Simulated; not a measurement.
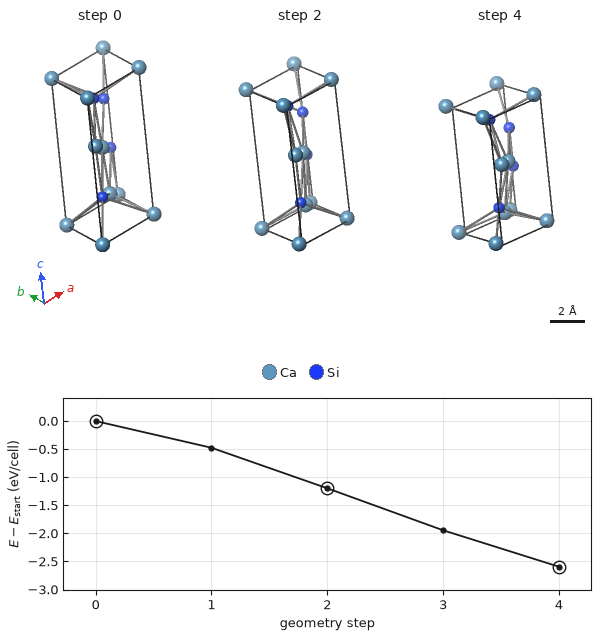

Frames of a relaxation of solid CaSi (a generated structure, set up in P1) (coarse preliminary run), marked on the history of the run. Style: ball-and-stick. Shown: the cell of the calculation, reduced to other axes, slightly off an axis. Lengths and directions refer to the drawn axes.

These are results of DFT PBE, scalar-relativistic, plane waves, PAW, not measurements. Set-up: plane-wave cutoff 420 eV; k-point mesh 6 × 6 × 6; occupations gaussian; smearing width 0.2 eV; no spin polarisation; cell and atoms relaxed; force threshold 0.025 eV/Å; at most 60 steps.

What happens along the run?

Answer. The run was cut off at its time limit before it had confirmed the relaxation, so the last structure need not be the relaxed one. After 4 geometry steps the energy has fallen by 2.592 eV per cell of the calculation. The largest force component goes from 0.53 to 0.36 eV/Å. The pressure goes from −1.40 to 2.01 GPa. The largest moves relative to the cell, 0.49 Å, are those of Ca and Si atoms. Largest moves by element: Si 0.49 Å, Ca 0.48 Å. The drawn cell changes as follows: a 5.171 → 5.038 Å (−2.6 %), b 5.193 → 5.329 Å (+2.6 %), c 8.679 → 7.491 Å (−13.7 %), α 75.4° → 85.3°, β 73.9° → 82.3°, γ 60.7° → 61.6°; the volume changes by −9.4 %. Some distances before and after: Ca–Si 3.730 → 4.834 Å, Ca–Si 3.718 → 4.551 Å, Si–Si 3.093 → 2.319 Å, Si–Si 3.029 → 2.323 Å. Among the angles between lasting bonds that change: Ca–Si–Ca 124.8° → 94.9°, Ca–Si–Ca 122.4° → 97.0°, Ca–Si–Ca 106.2° → 84.0°. The space group stays P1 (No. 1). Cost: 5.4 min on 1 thread of Arm Neoverse V2, with other jobs on the host, peak memory 0.78 GiB. From step 0 to 2: a Ca atom moves most (0.36 Å), volume −7.8 %, energy −1.196 eV per cell of the calculation. From step 2 to 4: a Ca atom moves most (0.26 Å), volume −1.7 %, energy −1.396 eV per cell of the calculation.

| step | E − E(0), meV/atom | largest force component, eV/Å | pressure, GPa | volume, Å³/atom |
| --- | --- | --- | --- | --- |
| 0 | 0.00 | 0.5313 | -1.40 | 24.185 |
| 1 | -59.40 | 0.7681 | -0.28 | 23.225 |
| 2 | -149.55 | 0.7327 | 1.13 | 22.298 |
| 3 | -242.99 | 0.7202 | 1.85 | 21.901 |
| 4 | -324.02 | 0.3584 | 2.01 | 21.909 |
